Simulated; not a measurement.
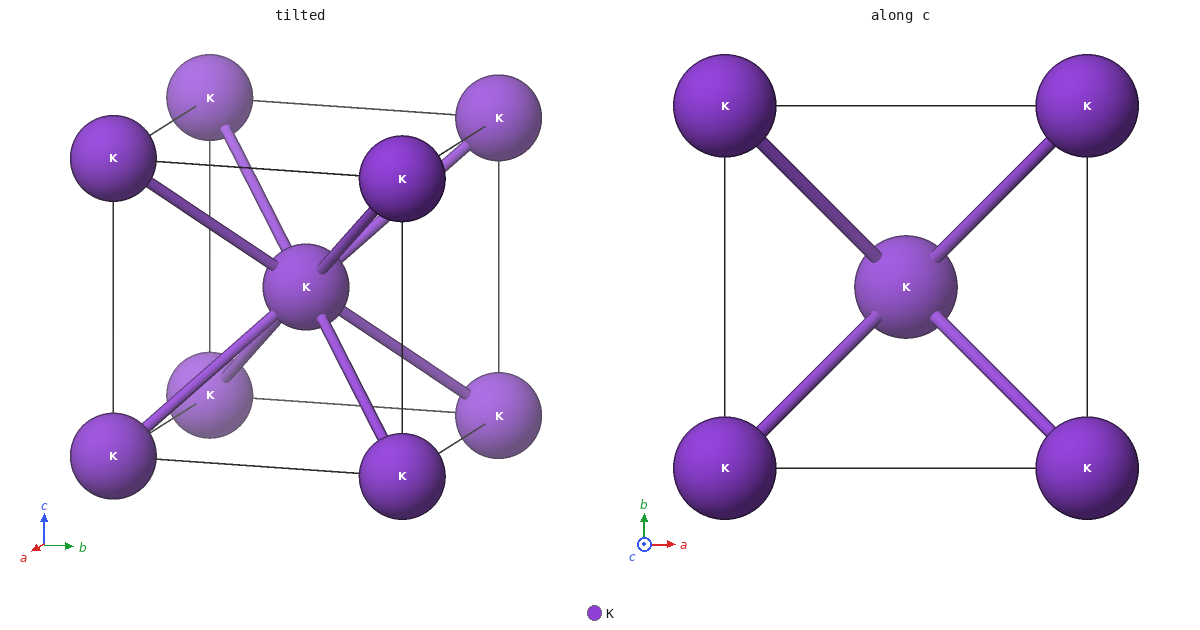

A ball-and-stick rendering, viewed slightly off an axis and along the c axis. The conventional unit cell is outlined; an atom on or near a face, edge or corner is repeated at each equivalent position.

K, body-centred cubic (W type), space group Im-3m (No. 229), a = 5.230 Å, b = 5.230 Å, c = 5.230 Å, α = 90.00°, β = 90.00°, γ = 90.00°. Starting structure: the standard structure of this element. Earlier steps of the study may have refined or changed the cell and positions. It went into a calculation with the program.

This one geometry was computed with an electronic-structure code (DFT, plane waves, PAW) at three levels of theory: PBEsol, PBE and LDA.

Question: How does the band gap change with the level of theory?

Answer: All levels give a metal.

Question: Collect the results in a table.

Answer:
| level | cutoff (eV) | k-mesh of the run's cell | gap (eV) | pressure (GPa) |
| --- | --- | --- | --- | --- |
| PBEsol | 420 | 12×12×12 | metal | 0.0 |
| PBE | 600 | 12×12×12 | metal | 0.1 |
| LDA | 420 | 12×12×12 | metal | -0.4 |

Gaps are taken on the k-mesh, the band path or extra points of each run.

Wall times: LDA single point, 0.53 s on 4 threads; PBEsol single point, 2.1 s on 4 threads; PBE single point, 12 s on 2 threads. The processor wasn't recorded. This isn't a like-for-like benchmark. The program was a development build.
